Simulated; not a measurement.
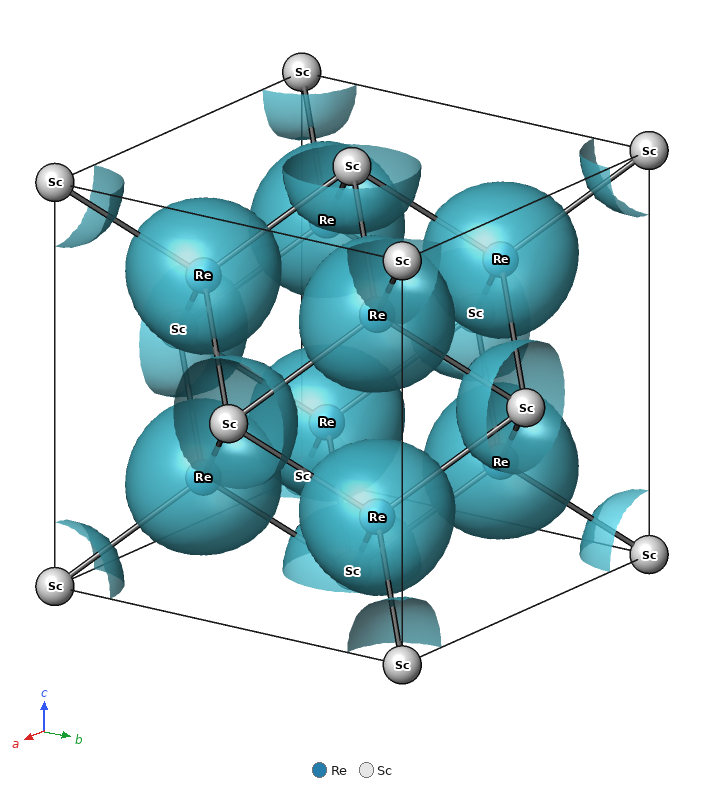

Figure. ScRe$_{2}$. Isosurface of the valence charge density (pseudo) at 0.6 e/Å³ (cyan), seen at an oblique angle. Sticks mark near contacts.

Space group Fm-3m; built by placing these elements on a known structure type; computed pressure about 30 GPa in this cell; the program warned that a starting moment wasn't kept.

All numbers below come from DFT, PAW plane waves, PBE, spin-orbit.

The density is the valence pseudo-density of a PAW calculation; it isn't the true density close to the nuclei.

```cif
data_structure
_symmetry_space_group_name_H-M 'P 1'
_symmetry_Int_Tables_number 1
_cell_length_a 5.7908
_cell_length_b 5.7908
_cell_length_c 5.7908
_cell_angle_alpha 90.000
_cell_angle_beta 90.000
_cell_angle_gamma 90.000
_cell_volume 194.18
loop_
_atom_site_label
_atom_site_type_symbol
_atom_site_fract_x
_atom_site_fract_y
_atom_site_fract_z
_atom_site_occupancy
Re1 Re 0.25000 0.25000 0.25000 1
Re2 Re 0.75000 0.75000 0.25000 1
Re3 Re 0.75000 0.25000 0.75000 1
Re4 Re 0.25000 0.75000 0.75000 1
Re5 Re 0.75000 0.25000 0.25000 1
Re6 Re 0.25000 0.75000 0.25000 1
Re7 Re 0.25000 0.25000 0.75000 1
Re8 Re 0.75000 0.75000 0.75000 1
Sc1 Sc 0.00000 0.00000 0.00000 1
Sc2 Sc 0.50000 0.50000 0.00000 1
Sc3 Sc 0.50000 0.00000 0.50000 1
Sc4 Sc 0.00000 0.50000 0.50000 1
```

Which contacts does the surface bridge?

At this value the density breaks into separate islands; it holds about 75 % of the electrons treated as valence (semicore included). It bridges none of the near contacts. It is pinched off along the shortest Sc–Re (2.51 Å) contacts. On the grid the lowest density along these lines, outside the cores, is 0.43 e/Å³ (Sc–Re, 2.51 Å).

Run time: the run behind this (3 atoms in its input) took 2.1 min of wall time on 2 threads of Arm Neoverse V2, with a peak memory of 0.99 GiB. The command was `dft run input.yaml --threads 2 --pin off --max-ram 5120MiB --backend cpu --events-out ev --progress --plain --runs-dir out`. The host was shared, and the program was a development build.
